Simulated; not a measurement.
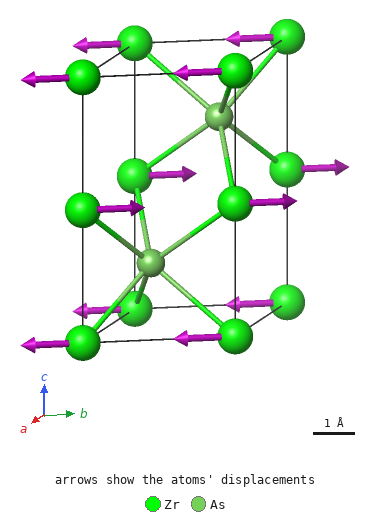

Normal modes of a crystal of ZrAs (a generated structure), at the zone centre. The optical levels lie at 149 (×2), 175 (×2), 212 (×2), 213, 216, 218 cm⁻¹. One mode is drawn. The purple arrows are the displacements of the atoms (eigenvector over the root of the mass), of arbitrary overall length and sign. Style: ball-and-stick. Shown: the cell of the calculation, slightly off an axis.

These are results of DFT PBE, scalar-relativistic, plane waves, PAW, not measurements. Settings: plane-wave cutoff 420 eV; k-point mesh 12 × 12 × 8; occupations fermi dirac; smearing width 0.15 eV; no spin polarisation.

The frequencies depend somewhat on the k-mesh and the smearing.

Question: To which level does it belong?

Answer: The level at 149 cm⁻¹. This is the E₂u mode (doubly degenerate; one member of the set is drawn), the lowest optical level, silent by symmetry (neither infrared- nor Raman-active). The As atoms stay at rest; atoms of one kind move against one another, with no net shift of their sublattice.

Time and hardware: the PBE phonon run behind this took 7.6 min of wall time on one thread of Intel Xeon 6975P-C (Granite Rapids), with a peak memory of 2.1 GiB. The host was shared, so the time is rough. The program was a development build.
